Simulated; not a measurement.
System: NaSbSe₂, space group R-3m (No. 166), 4 atoms in the primitive cell, relaxed with r2SCAN; a = 4.125 Å, c = 21.061 Å (hexagonal axes). Starting point: PBE, built-in PAW set, no spin polarisation, no spin-orbit coupling, 4×4×4 k mesh, 420 eV cutoff, fixed occupations. Many-body step: G0W0 with empty bands 308, screening cutoff 120 eV and frequency treatment contour deformation.

In PBE the smallest gap over these k points is 0.73 eV, with direct gaps of 0.93 eV at Z, 2.07 eV at Γ and 2.84 eV at (0.00, 0.25, −0.25).

### What does G0W0 give?

Over the k points that were corrected, the smallest gap goes from 0.73 eV in PBE ((0.00, 0.25, −0.25) to Z) to 1.22 eV in G0W0 ((0.00, 0.25, −0.25) to Z), a change of +0.49 eV (+68 %). Counted from the valence top, the lowest empty level moves by +0.49 eV at Z, +0.48 eV at Γ and +0.52 eV at (0.00, 0.25, −0.25); over the 12 points that were corrected the shifts run from +0.47 to +0.53 eV: a spread of 0.06 eV on a mean of 0.50 eV, so one scissor shift describes this level well. Only two empty levels a point were corrected, so a higher one could drop under them. The top filled level also moves against the valence top, by −0.09 eV at F. The quasiparticle weight (renormalisation factor) lies between 0.72 and 0.77 for the top filled and first empty levels.

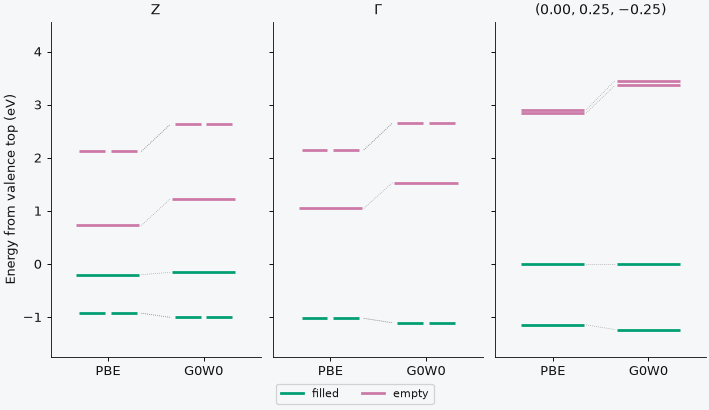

Levels at Z, Γ and (0.00, 0.25, −0.25) in PBE and in G0W0, each set counted from its own valence top. Degenerate partners of corrected states are drawn at the same energy at named points, and can be missing at the others. In reduced coordinates of the cell that was run, Z is (0.5, 0.5, 0.5).

```
            k point  PBE direct gap (eV)  G0W0 direct gap (eV)
                  Z                 0.93                  1.38
                  Γ                 2.07                  2.64
(0.00, 0.25, −0.25)                 2.84                  3.36
```

The k mesh is coarse (spacing up to 0.45 Å⁻¹), so the values aren't converged. The GW screening of so narrow a gap isn't settled on this k mesh. Spin-orbit coupling is left out, which matters for Sb and Se. The cell was built by a generator and needn't be a form met in nature. Bands, cutoffs and mesh are finite, so these values aren't at the basis limit.

Time and hardware: the run behind this (4 atoms in its input) took 6.3 min of wall time on 2 threads (processor not recorded). The program was a development build.
